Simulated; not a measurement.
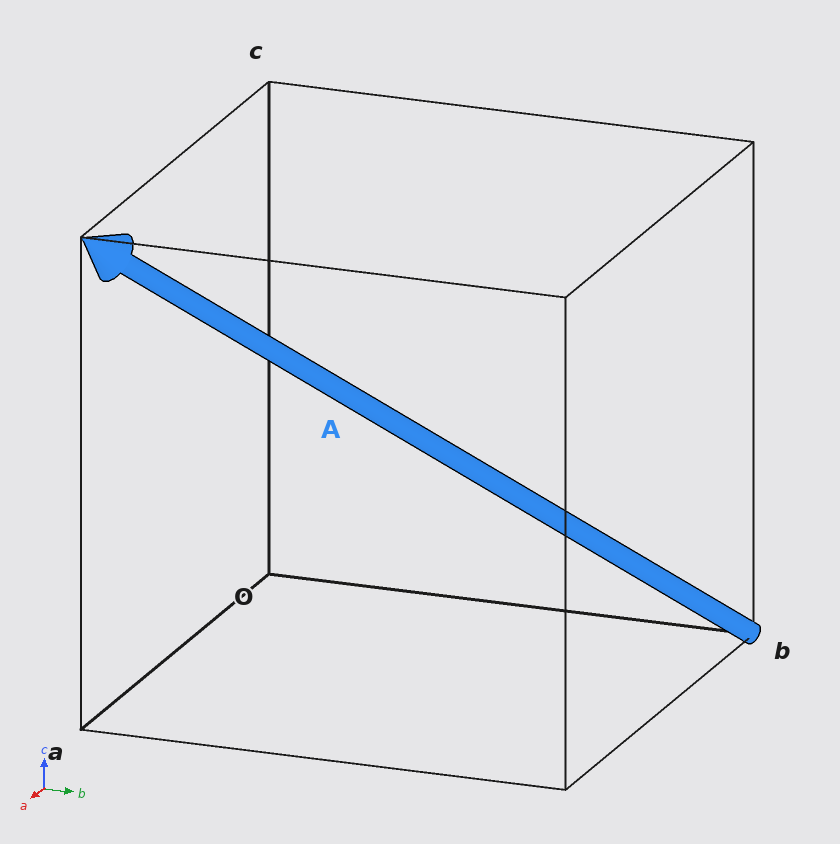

For GaAs, the end point of a relaxation with DFT, HSE06, plane waves, PAW; the starting structure was generated, so it need not be a known form of this composition: the arrow starts at a corner of the unit cell and ends on its surface; where a tip isn't a corner, dashed lines run from it parallel to the axes. All values are computed from the atomic coordinates in the standard setting (tolerance 0.002 Å).

a = 5.682 Å, b = 5.682 Å, c = 5.682 Å, α = 90.00°, β = 90.00°, γ = 90.00°.

> Index the direction.

Arrow A runs from (0, 1, 0) to (1, 0, 1), so [1 −1 1].

> How long is the vector ua + vb + wc?

9.842 Å.

> In F-43m, No. 216, how many directions are equivalent to A (Laue class m-3m, both senses counted)?

8.

The HSE06 relaxation behind this (2 atoms in its input) needed 46 s on 4 threads of Arm Neoverse V1, with a peak memory of 1.5 GiB. The host was shared, and the program was a development build.
